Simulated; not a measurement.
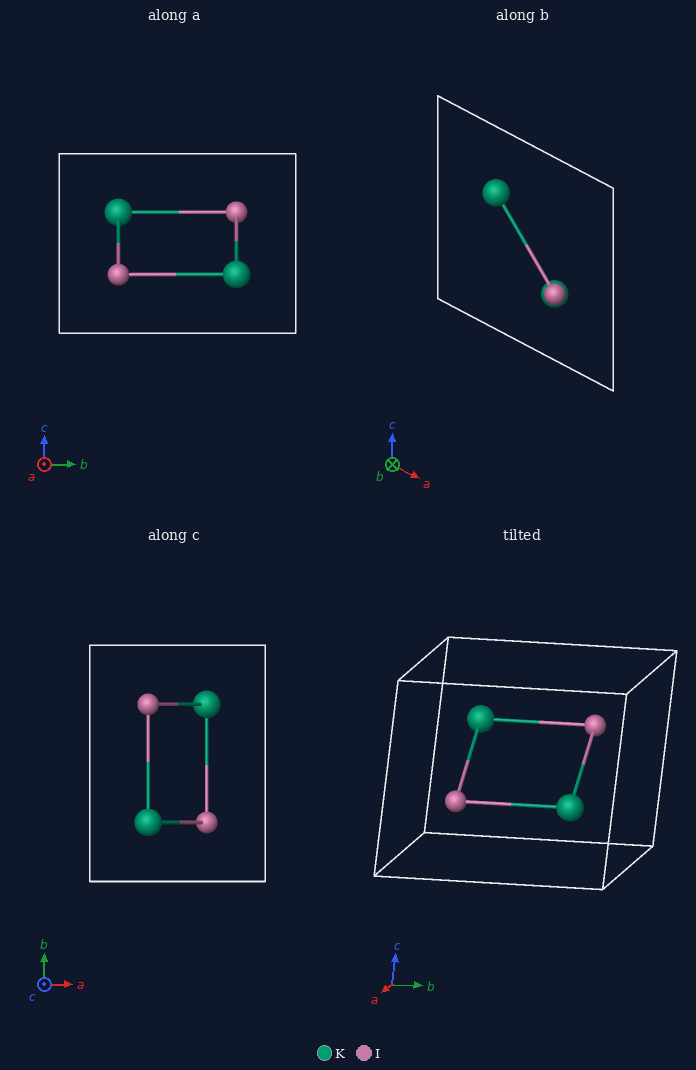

View along the a axis, along the b axis, along the c axis and slightly off an axis, drawn as a ball-and-stick model. The frame is the conventional unit cell; atoms at its boundary are shown with their periodic copies.

Lattice parameters: a = 5.9063 Å, b = 7.0391 Å, c = 6.0414 Å, α = 90.000°, β = 117.788°, γ = 90.000°.

Q: From the views, write a CIF in P1 with every atom of the cell, with free fractional coordinates to two decimals.

A:
```cif
data_structure
_symmetry_space_group_name_H-M 'P 1'
_symmetry_Int_Tables_number 1
_cell_length_a 5.9063
_cell_length_b 7.0391
_cell_length_c 6.0414
_cell_angle_alpha 90.000
_cell_angle_beta 117.788
_cell_angle_gamma 90.000
_cell_volume 222.21
loop_
_atom_site_label
_atom_site_type_symbol
_atom_site_fract_x
_atom_site_fract_y
_atom_site_fract_z
_atom_site_occupancy
K1 K 0.67 0.75 0.33 1
K2 K 0.33 0.25 0.67 1
I1 I 0.67 0.25 0.33 1
I2 I 0.33 0.75 0.67 1
```

The model was built from a structure type filled with these elements by a generator (whether the compound takes this form wasn't checked). The cell was then strained or its atoms displaced on purpose. It was set up as input for a calculation with the program.

The run behind this (4 atoms in its input, 2 SCF iterations) was stopped at its time limit after 3.6 min of wall time on 4 threads (processor not recorded). The program was a development build.
